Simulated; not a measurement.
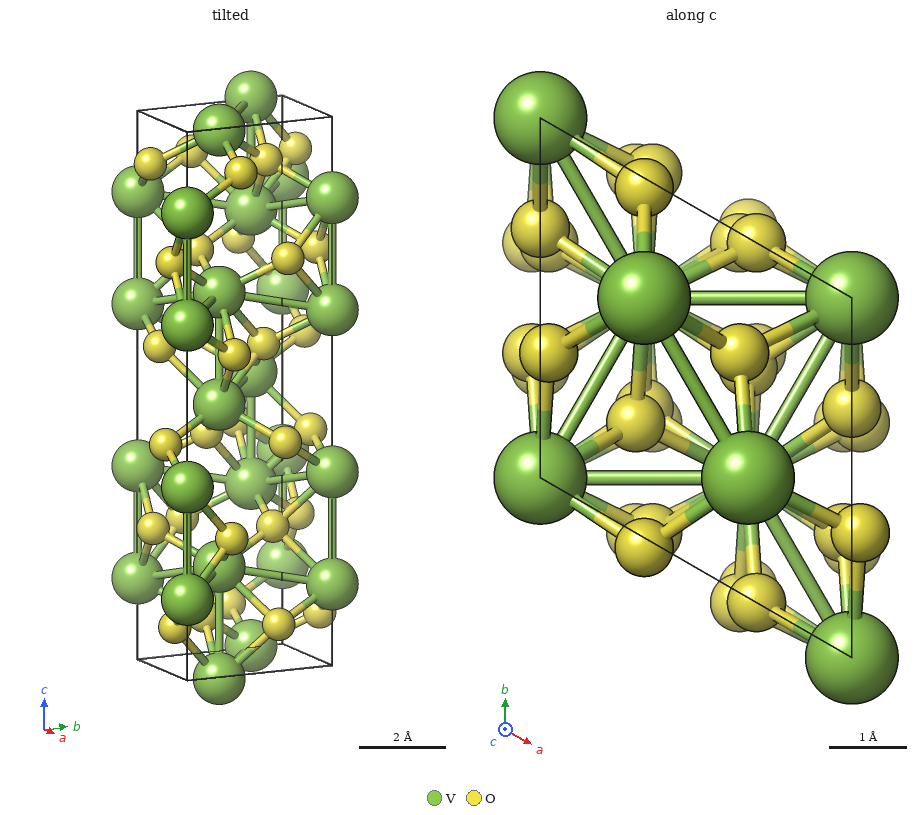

An orthographic ball-and-stick view of the structure, slightly off an axis and along the c axis. One conventional unit cell is framed, with atoms on its boundary repeated. Cell: a = 4.72 Å, b = 4.72 Å, c = 12.89 Å, α = 90.00°, β = 90.00°, γ = 120.00°.

Origin: a generated cell, made by putting these elements into a known structure type (the compound may or may not exist in this form); unrelaxed. The program was used for an electronic-structure calculation on it.

**What is this?**

The compound is V2O3. Its lattice is rhombohedral (trigonal R), its space group R-3c (No. 167). This arrangement goes by the name corundum. Cell content: 12 V, 18 O, that is 6 formula units. Neighbours within bonding distance: V 10 and O 4. Some metal-metal contacts may not be counted.

The numbers come from an electronic-structure code, DFT, PAW plane waves, PBE+U, using plane waves to 420 eV, k-points about 0.37 Å⁻¹ apart, Gaussian smearing of 0.066 eV, U_eff = 5.87 eV on V d, inter-site V terms, collinear spins.

**Which atoms carry magnetic moments in this run, and how do they order?**

The state reached is antiferromagnetic. Sizes: V 1.4 μB; net moment 0.0 μB in the run's cell of 10 atoms.

**Predict the gap.**

A semiconductor at this level, with a gap of 2.82 eV on the k-mesh.

**Give the Bader charge of each element.**

V +1.89 e; O -1.26 e.

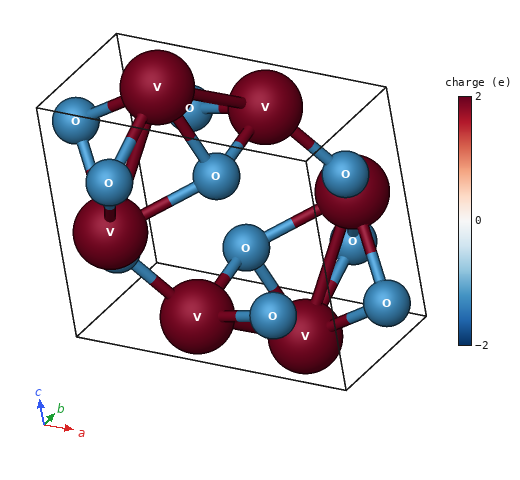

The atoms coloured by those charges. The run's cell of 10 atoms is drawn, so axes and origin can differ from the first picture.

**Can this geometry be taken as optimised?**

No. The largest force is 0.31 eV/Å, on O. The pressure is 85.3 GPa, so the cell would expand.

Time and hardware: the run behind this (10 atoms in its input) took 76 s on 2 threads (processor not recorded). The program was a development build.
